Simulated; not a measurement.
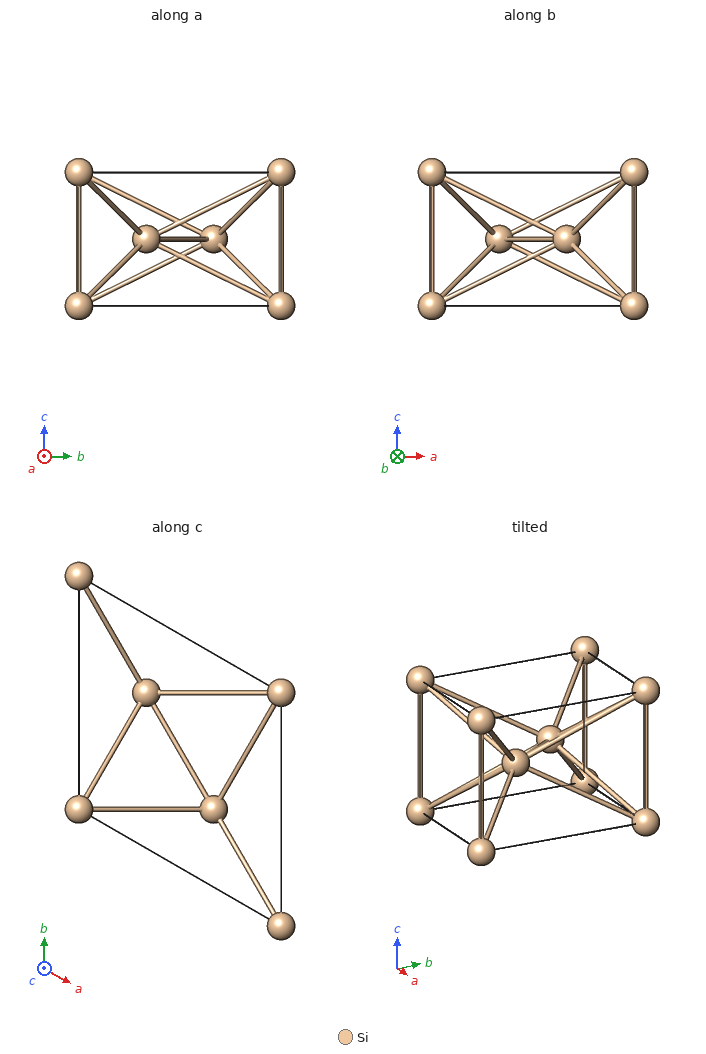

This ball-and-stick model is shown along the a axis, along the b axis, along the c axis and slightly off an axis. One conventional unit cell is framed, with atoms on its boundary repeated.

Lattice parameters: a = 4.662 Å, b = 4.662 Å, c = 2.669 Å, α = 90.00°, β = 90.00°, γ = 120.00°. Put a along x and b in the xy plane.

Question: Reconstruct the structure as a POSCAR file.

Answer:
```
Si
1.0
     4.662    0.000    0.000
    -2.331    4.037    0.000
     0.000    0.000    2.669
Si
3
Direct
  0.0000 0.0000 0.0000
  0.3333 0.6667 0.5000
  0.6667 0.3333 0.5000
```

The starting point was a structure type filled with this element by a generator (whether the element takes this form wasn't checked). Earlier steps of the study may have refined or changed the cell and positions. A calculation with the program used it as input.

At this level of theory the cell isn't at rest (stretched, at -8 GPa), so its distances can differ from those at equilibrium, the more so the softer the solid.

Cost: the revPBE equation of state behind this (3 atoms in its input) took 1.6 s of wall time on 2 threads (processor not recorded). The program was a development build.
